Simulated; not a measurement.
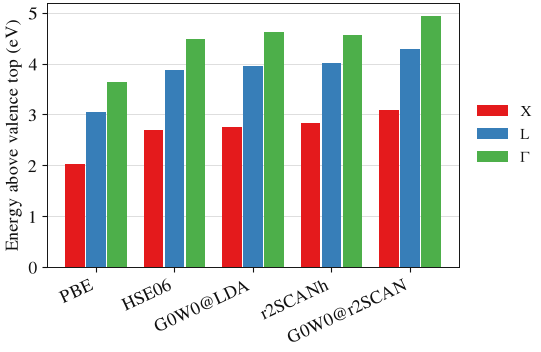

Lowest conduction level at each named k point, counted from the valence-band top at Γ, by several methods on one cell of zincblende BeTe, space group F-43m (No. 216), 2 atoms in the primitive cell, relaxed with r2SCAN; cubic a = 5.657 Å. All runs are without spin-orbit coupling and carry no moments.

### How do the methods rank at X?

From low to high: PBE 2.02, HSE06 2.69, G0W0@LDA 2.76, r2SCANh 2.84, G0W0@r2SCAN 3.08 eV. Too close to rank are HSE06 against G0W0@LDA (different meshes) and G0W0@LDA against r2SCANh (different meshes and cutoffs).

### Do the methods agree on which of these conduction levels is lowest?

Yes: all put it at X.

```
     method  program  X (eV)  L (eV)  Γ (eV)
        PBE  unnamed    2.02    3.05    3.64
      HSE06  unnamed    2.69    3.87    4.48
   G0W0@LDA  unnamed    2.76    3.96    4.63
    r2SCANh  unnamed    2.84    4.02    4.57
G0W0@r2SCAN  unnamed    3.08    4.29    4.94
```

Settings. PBE: built-in PAW set, 8×8×8 k mesh, 420 eV cutoff, Fermi-Dirac smearing of 0.02 eV. HSE06: built-in PAW set, 6×6×6 k mesh, 420 eV cutoff, fixed occupations. G0W0@LDA: LDA, built-in PAW set, 4×4×4 k mesh, 420 eV cutoff, fixed occupations, G0W0 with empty bands 170, screening cutoff 140 eV and frequency treatment contour deformation. r2SCANh: built-in PAW set, 6×6×6 k mesh, 500 eV cutoff, fixed occupations. G0W0@r2SCAN: r2SCAN, built-in PAW set, 6×6×6 k mesh, 500 eV cutoff, fixed occupations, G0W0 with empty bands 248, screening cutoff 180 eV and frequency treatment contour deformation.

These are five of the 12 methods that were run on this cell. Spin-orbit coupling is left out, which matters for Te. HSE06, G0W0@LDA, r2SCANh and G0W0@r2SCAN: the PAW data sets were made with another functional. HSE06 and r2SCANh: the k mesh is thin for exact exchange. LDA, GGA and most meta-GGA functionals understate gaps. G0W0@LDA: the k mesh is coarse, so the values aren't converged. G0W0@r2SCAN: the k mesh is thin for GW. The GW runs differ in bands or cutoffs. The GW values are at finite bands, cutoffs and mesh, short of the basis limit.

Run times: 5 timed runs behind this (inputs of 2 atoms) needed 1.6 to 55 s of wall time each (median 30 s), on 2 to 4 threads of various AMD EPYC and Arm Neoverse processors, plus one NVIDIA H100 GPU for one of the runs. For example: PBE single point, 1.6 s on 4 threads; r2SCANh single point, 32 s on 4 threads; HSE06 single point, 55 s on 4 threads. Launch command of the longest: `dft run input.yaml --threads 4 --pin off --max-ram 4608MiB --backend cpu --events-out ev --progress --plain --runs-dir out`. The times give a sense of scale, and aren't a controlled comparison. The hosts were shared with other jobs. The program was a development build.
